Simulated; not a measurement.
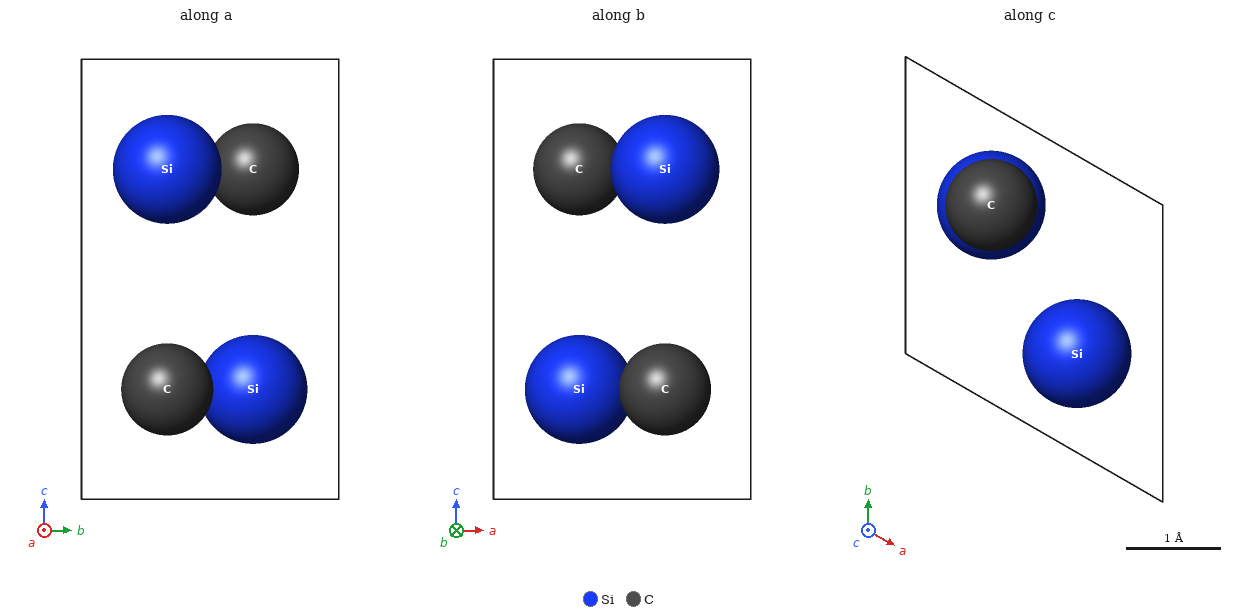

We look at a spheres-only model of the crystal along the a axis, along the b axis and along the c axis. The wireframe shows the conventional unit cell.

Lattice parameters: a = 3.1667 Å, b = 3.1667 Å, c = 4.6938 Å, α = 90.000°, β = 90.000°, γ = 120.000°.

Record the structure as a CIF with its space group and independent sites.

Answer.
```cif
data_structure
_symmetry_space_group_name_H-M 'P 63/m m c'
_symmetry_Int_Tables_number 194
_cell_length_a 3.1667
_cell_length_b 3.1667
_cell_length_c 4.6938
_cell_angle_alpha 90.000
_cell_angle_beta 90.000
_cell_angle_gamma 120.000
_cell_volume 40.76
loop_
_atom_site_label
_atom_site_type_symbol
_atom_site_symmetry_multiplicity
_atom_site_Wyckoff_symbol
_atom_site_fract_x
_atom_site_fract_y
_atom_site_fract_z
_atom_site_occupancy
Si1 Si 2 c 0.3333 0.6667 0.2500 1
C1 C 2 d 0.6667 0.3333 0.2500 1
```

The initial geometry was a structure type filled with these elements by a generator (whether the compound takes this form wasn't checked). It is drawn as it came out of a relaxation with DFT, PBEsol, plane waves, PAW.

Timing: the PBEsol relaxation behind this (4 atoms in its input) took 6.1 s of wall time on 2 threads of AMD EPYC 7R13 (Zen 3), with a peak memory of 0.44 GiB. Command: `dft run input.yaml --threads 2 --pin off --max-ram 29491MiB --backend cpu --events-out ev --progress --plain --runs-dir out`. The host was shared with other jobs. The program was a development build.
